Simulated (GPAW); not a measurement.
# GaAs (P4/mmm) in GPAW: convergence with smearing width (eV)

Aim: find how far smearing width (eV) must go before the results for GaAs settle, at LDA. This setting moves, with any that are tied to it; all else stays.

Program: GPAW 26.7.0. These are calculated values, not measurements. Logs are shortened: lines on timing, memory, paths and dates and some standing lists are left out, and cuts for length are marked. The log counts tension as positive stress, the text compression.

## Step 1: The structure

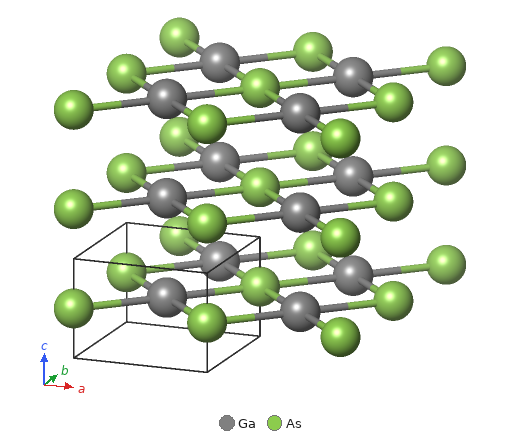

The structure, seen slightly off an axis (gallium grey, arsenic green).

The cell was built by a generator and needn't be a form met in nature.

## Step 2: With smearing width (eV) 0.5

File run.py:

```python
from ase.dft.bandgap import bandgap
from ase.io import read, write
from ase.units import GPa
from gpaw import GPAW, PW

atoms = read('GaAs.xyz')

calc = GPAW(mode=PW(600),
            xc='LDA',
            kpts={'size': (7, 7, 10), 'gamma': True},
            occupations={'name': 'methfessel-paxton', 'width': 0.5, 'order': 1},
            nbands=11,
            convergence={'density': 1e-05, 'energy': 1e-05},
            maxiter=100,
            txt='gpaw.txt')
atoms.calc = calc
energy = atoms.get_potential_energy()
forces = atoms.get_forces()
stress = atoms.get_stress()
calc.write('gs.gpw')
write('result.traj', atoms)
print(f'Energy: {energy:.6f} eV')
print('Forces (eV/A):')
print(forces.round(4))
print('Stress (GPa):', (stress / GPa).round(3))
print('Fermi level:', round(calc.get_fermi_level(), 4), 'eV')
print(f'Gap: {bandgap(calc)[0]:.4f} eV, direct: {bandgap(calc, direct=True)[0]:.4f} eV')
```

File GaAs.xyz:

```xyz
2
Lattice="3.8101400000 0.0000000000 0.0000000000 0.0000000000 3.8101400000 0.0000000000 0.0000000000 0.0000000000 2.7389100000" Properties=species:S:1:pos:R:3 pbc="T T T"
Ga     1.9050700000      1.9050700000      1.3694550000
As     0.0000000000      0.0000000000      1.3694550000
```

Potentials or basis: the program's PAW data sets (release 1.2.1) made for this functional, pw.

The run is started by

```
$ OMP_NUM_THREADS=1 python run.py
```

gpaw.txt:

```text
__  _  _
 | _ |_)|_||  |
 |__||  | ||/\| - 26.7.0

Input parameters:
  mode=PW(ecut=600.0),
  convergence={'density': 1e-05, 'energy': 1e-05},
  kpts=MonkhorstPack(size=(7, 7, 10), gamma=True),
  maxiter=100,
  nbands=11,
  occupations=Occupations(name='methfessel-paxton', width=0.5, order=1),
  xc=XC(name='LDA')

Diagonalizing LCAO Hamiltonian
Converting LCAO to pw mode
   .--------.
  /|        |
 * |        |
 As.---Ga---.
 |/        /
 *--------*

Atoms  # Å, Bohr magnetons
|   | symbol |        x |        y |        z |    initial magnetic moments |
|---|--------|----------|----------|----------|-----------------------------|
| 0 |     Ga | 1.905070 | 1.905070 | 1.369455 | ( 0.0000,  0.0000,  0.0000) |
| 1 |     As | 0.000000 | 0.000000 | 1.369455 | ( 0.0000,  0.0000,  0.0000) |

Unit cell  # Å
| periodic |        x |        y |        z |  lengths |    angles |
|----------|----------|----------|----------|----------|-----------|
|      yes | 3.810140 | 0.000000 | 0.000000 | 3.810140 | 90.000000 |
|      yes | 0.000000 | 3.810140 | 0.000000 | 3.810140 | 90.000000 |
|      yes | 0.000000 | 0.000000 | 2.738910 | 2.738910 | 90.000000 |

Number of symmetries: 16
Symmetry operations  # r_c * U_cc + t_c -> r_c
|    | kind |            matrix            |
|----|------|------------------------------|
|  0 |  E   |  1, 0, 0,  0, 1, 0,  0, 0, 1 |
|  1 |  σ   |  1, 0, 0,  0, 1, 0,  0, 0,-1 |
|  2 |  σ   |  1, 0, 0,  0,-1, 0,  0, 0, 1 |
|  3 |  C2  |  1, 0, 0,  0,-1, 0,  0, 0,-1 |
|  4 |  σ   |  0, 1, 0,  1, 0, 0,  0, 0, 1 |
|  5 |  C2  |  0, 1, 0,  1, 0, 0,  0, 0,-1 |
|  6 |  C4  |  0, 1, 0, -1, 0, 0,  0, 0, 1 |
|  7 |  S4  |  0, 1, 0, -1, 0, 0,  0, 0,-1 |
|  8 |  C4  |  0,-1, 0,  1, 0, 0,  0, 0, 1 |
|  9 |  S4  |  0,-1, 0,  1, 0, 0,  0, 0,-1 |
| 10 |  σ   |  0,-1, 0, -1, 0, 0,  0, 0, 1 |
| 11 |  C2  |  0,-1, 0, -1, 0, 0,  0, 0,-1 |
| 12 |  σ   | -1, 0, 0,  0, 1, 0,  0, 0, 1 |
| 13 |  C2  | -1, 0, 0,  0, 1, 0,  0, 0,-1 |
| 14 |  C2  | -1, 0, 0,  0,-1, 0,  0, 0, 1 |
| 15 |  i   | -1, 0, 0,  0,-1, 0,  0, 0,-1 |

BZ-sampling:
  Number of BZ points: 490
  Number of IBZ points: 60

  Monkhorst-Pack size: [7, 7, 10]
  Monkhorst-Pack shift: [0.0, 0.0, 0.05]

[... 97 lines left out ...]
  Pratt-step length: 0.05
  Maximum mixing coefficient: 0.75
  Old densities: 10
  SVD Regularization: 0.005
  Good broyden scale: 1.0
  Trust region scale: 1.0
  Backstep threshold: 4.0
  History deletion threshold: 6.0
  Fourier metric: weight=20.0, sigma=0.015

occupation numbers:
  Methfessel-Paxton:
    width: 0.5000  # eV
    order: 1

poisson solver:
  ecut: 4800.0  # eV

xc functional:
  name: None

convergence criteria:
- Maximum integral of absolute [dens]ity change: 1e-05 electrons / valence electron
- Maximum [total energy] change in last 3 cyles: 1e-05 eV / valence electron
- Maximum integral of absolute [eigenst]ate change: 4e-08 eV^2 / valence electron
maximum number of iterations: 100

SCF iterations
|iter     | |      energy | eigst |  dens |
|---------|-|-------------|-------|-------|
|iter:   1| |   -8.940299 | -0.91 |       |
|iter:   2| |   -8.938510 | -3.18 | -1.20 |
|iter:   3| |   -8.923641 | -3.40 | -1.22 |
|iter:   4| |   -8.923281 | -4.45 | -1.78 |
|iter:   5| |   -8.923225 | -5.41 | -2.47 |
|iter:   6| |   -8.923227c| -6.29 | -2.98 |
|iter:   7| |   -8.923226c| -8.41c| -4.05 |
|iter:   8| |   -8.923226c| -8.44c| -4.51 |
|iter:   9| |   -8.923226c| -9.47c| -5.37c|

Converged in 9 steps
Energy contributions relative to reference atoms: (reference = -114227.963927)

Energy contributions:
  Kinetic:          15.027999
  Coulomb:         -13.266187
  Zero:              0.006336
  External:          0.000000
  Xc:              -10.698632
  Entropy:           0.010886
  Spinorbit:         0.000000
  ----------------------------
  Free energy:      -8.919598
  Extrapolated:     -8.923226

dipole moment: (-12.719273, -12.719273, -0.000024)  # |e|*Ang

Fermi level: 6.041
Eigenvalues  # (at kpt = [0.000, 0.000, 0.000])
| band index |      eig [eV] | occ [0-2] |
|------------|---------------|-----------|
|          0 |        -7.320 |     2.000 |
|          1 |         1.645 |     2.000 |
|          2 |         3.429 |     2.000 |
|          3 |         3.429 |     2.000 |
|          4 |         9.661 |    -0.000 |
|          5 |        11.170 |    -0.000 |
|          6 |        13.245 |    -0.000 |
|          7 |        13.245 |    -0.000 |
|          8 |        15.905 |    -0.000 |
|          9 |        16.460 |    -0.000 |
|         10 |        18.611 |    -0.000 |

No gap
No difference between direct/indirect transitions

Forces  # eV/Ang
|       x |       y |       z |
|---------|---------|---------|
| 0.00000 | 0.00000 | 0.00000 |  # Ga   0
| 0.00000 | 0.00000 | 0.00000 |  # As   1

Stress tensor  # eV/Ang^3
|        x |        y |        z |
|----------|----------|----------|
| 0.022509 | 0.000000 | 0.000000 |
| 0.000000 | 0.022509 | 0.000000 |
| 0.000000 | 0.000000 | 0.049559 |

# Writing to gs.gpw (mode='')
```

It took 11 s on 1 thread of Arm Neoverse V2, shared host; peak memory 0.16 GiB.

Results:

```yaml
Free_energy: -8.9196 eV
Pressure: -5.1 GPa
Band_gap_on_the_k_mesh: none (metal or under the smearing width)
```

## Step 3: With smearing width (eV) 0.3

Changes to run.py since step 2:

```diff
@@ -10,3 +10,3 @@
             kpts={'size': (7, 7, 10), 'gamma': True},
-            occupations={'name': 'methfessel-paxton', 'width': 0.5, 'order': 1},
+            occupations={'name': 'methfessel-paxton', 'width': 0.3, 'order': 1},
             nbands=11,
```

GaAs.xyz is that of step 2.

Potentials or basis: the program's PAW data sets (release 1.2.1) made for this functional, pw.

The run is started by

```
$ OMP_NUM_THREADS=1 python run.py
```

It took 11 s on 1 thread of Arm Neoverse V2, shared host; peak memory 0.16 GiB.

What came out:

- Free energy: -8.9232 eV
- Pressure: -5.0 GPa
- Band gap on the k mesh: none (metal or under the smearing width)

## Step 4: With smearing width (eV) 0.2

Changes to run.py since step 3:

```diff
@@ -10,3 +10,3 @@
             kpts={'size': (7, 7, 10), 'gamma': True},
-            occupations={'name': 'methfessel-paxton', 'width': 0.3, 'order': 1},
+            occupations={'name': 'methfessel-paxton', 'width': 0.2, 'order': 1},
             nbands=11,
```

GaAs.xyz is that of step 3.

The run is started by

```
$ OMP_NUM_THREADS=1 python run.py
```

It took 11 s on 1 thread of Arm Neoverse V2, shared host; peak memory 0.16 GiB.

Results (log left out):

* Free energy: -8.9241 eV
* Pressure: -4.9 GPa
* Band gap on the k mesh: none (metal or under the smearing width)

## Step 5: With smearing width (eV) 0.15

Changes to run.py since step 4:

```diff
@@ -10,3 +10,3 @@
             kpts={'size': (7, 7, 10), 'gamma': True},
-            occupations={'name': 'methfessel-paxton', 'width': 0.2, 'order': 1},
+            occupations={'name': 'methfessel-paxton', 'width': 0.15, 'order': 1},
             nbands=11,
```

GaAs.xyz is that of step 4.

The run is started by

```
$ OMP_NUM_THREADS=1 python run.py
```

Run time: 11 s. Hardware: 1 thread of Arm Neoverse V2, shared host; peak memory 0.16 GiB.

Results (log left out):

```
Free energy            : -8.9242 eV
Pressure               : -4.9 GPa
Band gap on the k mesh : none (metal or under the smearing width)
```

## Step 6: With smearing width (eV) 0.1

Changes to run.py since step 5:

```diff
@@ -10,3 +10,3 @@
             kpts={'size': (7, 7, 10), 'gamma': True},
-            occupations={'name': 'methfessel-paxton', 'width': 0.15, 'order': 1},
+            occupations={'name': 'methfessel-paxton', 'width': 0.1, 'order': 1},
             nbands=11,
```

GaAs.xyz is that of step 5.

Potentials or basis: the program's PAW data sets (release 1.2.1) made for this functional, pw.

The run is started by

```
$ OMP_NUM_THREADS=1 python run.py
```

Wall time 11 s (1 thread of Arm Neoverse V2, shared host); peak memory 0.16 GiB.

It converged, with:

```
Free energy            : -8.9239 eV
Pressure               : -4.9 GPa
Band gap on the k mesh : none (metal or under the smearing width)
```

## Step 7: With smearing width (eV) 0.05

Changes to run.py since step 6:

```diff
@@ -10,3 +10,3 @@
             kpts={'size': (7, 7, 10), 'gamma': True},
-            occupations={'name': 'methfessel-paxton', 'width': 0.1, 'order': 1},
+            occupations={'name': 'methfessel-paxton', 'width': 0.05, 'order': 1},
             nbands=11,
```

GaAs.xyz is that of step 6.

The run is started by

```
$ OMP_NUM_THREADS=1 python run.py
```

Run time: 11 s. Hardware: 1 thread of Arm Neoverse V2, shared host; peak memory 0.16 GiB.

It converged, with:

```
Free energy            : -8.9233 eV
Pressure               : -4.9 GPa
Band gap on the k mesh : none (metal or under the smearing width)
```

## Step 8: With smearing width (eV) 0.025

Changes to run.py since step 7:

```diff
@@ -10,3 +10,3 @@
             kpts={'size': (7, 7, 10), 'gamma': True},
-            occupations={'name': 'methfessel-paxton', 'width': 0.05, 'order': 1},
+            occupations={'name': 'methfessel-paxton', 'width': 0.025, 'order': 1},
             nbands=11,
```

GaAs.xyz is that of step 7.

The run is started by

```
$ OMP_NUM_THREADS=1 python run.py
```

Wall time 11 s (1 thread of Arm Neoverse V2, shared host); peak memory 0.16 GiB.

It converged, with:

| Property | Result |
| --- | --- |
| Free energy | -8.9230 eV |
| Pressure | -4.9 GPa |
| Band gap on the k mesh | none (metal or under the smearing width) |

## Step 9: With smearing width (eV) 0.01

Changes to run.py since step 8:

```diff
@@ -10,3 +10,3 @@
             kpts={'size': (7, 7, 10), 'gamma': True},
-            occupations={'name': 'methfessel-paxton', 'width': 0.025, 'order': 1},
+            occupations={'name': 'methfessel-paxton', 'width': 0.01, 'order': 1},
             nbands=11,
```

GaAs.xyz is that of step 8.

Potentials or basis: the program's PAW data sets (release 1.2.1) made for this functional, pw.

The run is started by

```
$ OMP_NUM_THREADS=1 python run.py
```

Run time: 11 s. Hardware: 1 thread of Arm Neoverse V2, shared host; peak memory 0.16 GiB.

The run converged. Its results:

```yaml
Free_energy: -8.9229 eV
Pressure: -4.9 GPa
Band_gap_on_the_k_mesh: none (metal or under the smearing width)
```

## Step 10: Summary

```csv
smearing width (eV),"energy less the tightest run, at zero smearing (meV/atom)",pressure (GPa),SCF cycles,CPU time (s),peak memory (GiB)
0.5,-0.17,-5.05,9,11,0.16
0.3,-0.74,-4.96,9,11,0.16
0.2,-0.78,-4.94,9,11,0.16
0.15,-0.65,-4.93,9,11,0.16
0.1,-0.33,-4.93,9,11,0.16
0.05,-0.10,-4.91,9,11,0.16
0.025,-0.04,-4.90,9,11,0.16
0.01,0.00,-4.92,9,11,0.16
```

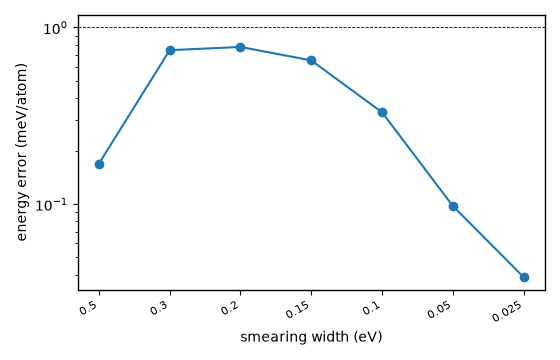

Size of the energy error against the tightest run, which is left out; errors under 0.01 meV/atom are drawn at 0.01, and the dashed line marks 1 meV/atom.

Against the tightest run, the energy stays within 1 meV/atom from 0.5 on; the pressure stays within 0.1 GPa from 0.3 on. Narrower smearing needs a denser k mesh, so at a fixed mesh the narrowest width isn't the most accurate. The tightest run that finished is the yardstick and may itself not be fully converged.

Caveats: this smearing can pin the Fermi level at a band edge.
